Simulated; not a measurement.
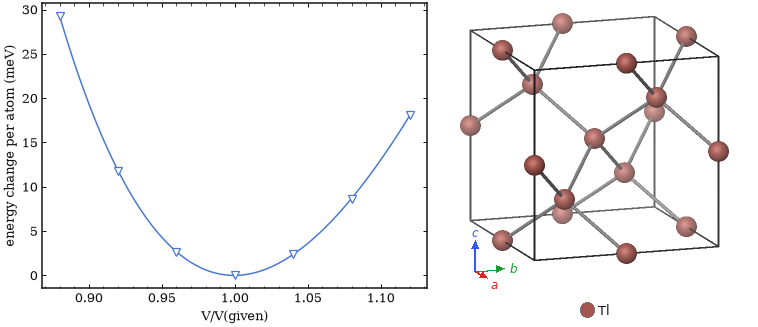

The plot gives the computed energy change per atom against V/V(given) for Tl, space group Fd-3m (No. 227). The conventional cell is drawn beside the plot.

Starting cell:
```yaml
crystal:
  lattice:
    - [0.00000, 3.66604, 3.66604]
    - [3.66604, 0.00000, 3.66604]
    - [3.66604, 3.66604, 0.00000]
  atoms:
    - { symbol: Tl, position: [0.12500, 0.12500, 0.12500] }
    - { symbol: Tl, position: [0.87500, 0.87500, 0.87500] }
```

Computed with an electronic-structure code: plane-wave DFT, scalar-relativistic PAW made under PBE with cores redone for the functional, no dispersion; the given relaxed cell is scaled uniformly, energy at zero smearing counts from the unscaled cell, pressure at the given Fermi-Dirac smearing is positive in compression. Level: RPBE, no spin polarisation.

- wave cutoff: 420 eV
- smearing width: 0.1 eV
- k mesh: 9×9×9

V(given) is 49.27 Å³/atom.

From this curve and the settings, what does the calculation give for the pressure at the same points?

The pressure falls from 1.85 GPa at V/V(given) 0.88 to −0.81 GPa at 1.12, and changes sign near 1.00.

```
V/V(given)  pressure (GPa)
      0.88            1.85
      0.92            1.09
      0.96            0.50
      1.00            0.04
      1.04           -0.32
      1.08           -0.60
      1.12           -0.81
```

Time and hardware: 7 timed runs behind this (RPBE equation of state; inputs of 2 atoms) took 1.3 to 1.9 s of wall time each (median 1.4 s), on 2 threads (processor not recorded). The program was a development build.
